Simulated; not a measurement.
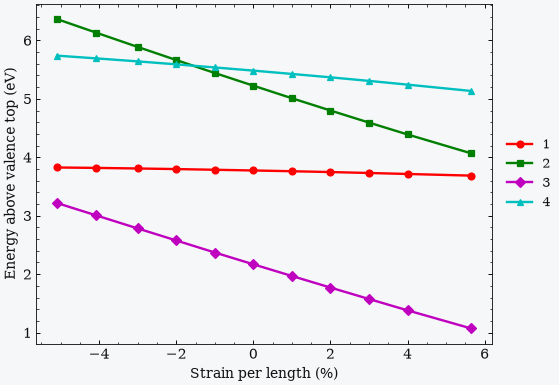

Lowest conduction level at each named k point, counted from the valence-band top at Γ. The names follow the standardised cell of this lattice; in reduced coordinates of the cell that was run, X is (−0.5, −0.5, 0), L is (0, 0, 0.5) and U is (−0.375, −0.375, 0.25). The curves are numbered.

System: zincblende GaN, space group F-43m, 2 atoms in the primitive cell, relaxed with r2SCAN; unstrained, cubic a = 4.498 Å. All lengths are scaled by the strain listed; symmetry fixes the atoms. Points keep the names and reduced coordinates of the unstrained primitive cell. r2SCAN, built-in PAW set, no spin polarisation, no spin-orbit coupling, 10×10×10 k mesh, 500 eV cutoff.

### Which curve belongs to which k point: L, U, X and Γ?

1 is X; 2 is L; 3 is Γ; 4 is U. Γ falls by 2.15 eV, X falls by 0.13 eV, L falls by 2.29 eV and U falls by 0.60 eV.

### Which of these conduction levels is lowest, and does that change?

The lowest is the one at Γ, over the whole range, so among these points the gap stays direct.

The PAW data sets were made with another functional. LDA, GGA and most meta-GGA functionals understate gaps. The usual form of GaN is wurtzite.

Timing: 11 timed runs behind this (r2SCAN single point; inputs of 2 atoms) took 1.4 to 15 s of wall time each (median 1.6 s), on 2 to 4 threads of AMD EPYC 7R13 (Zen 3) or Intel Xeon Platinum 8259CL (Skylake/Cascade Lake), where recorded. Some hosts were shared, and the program was a development build.
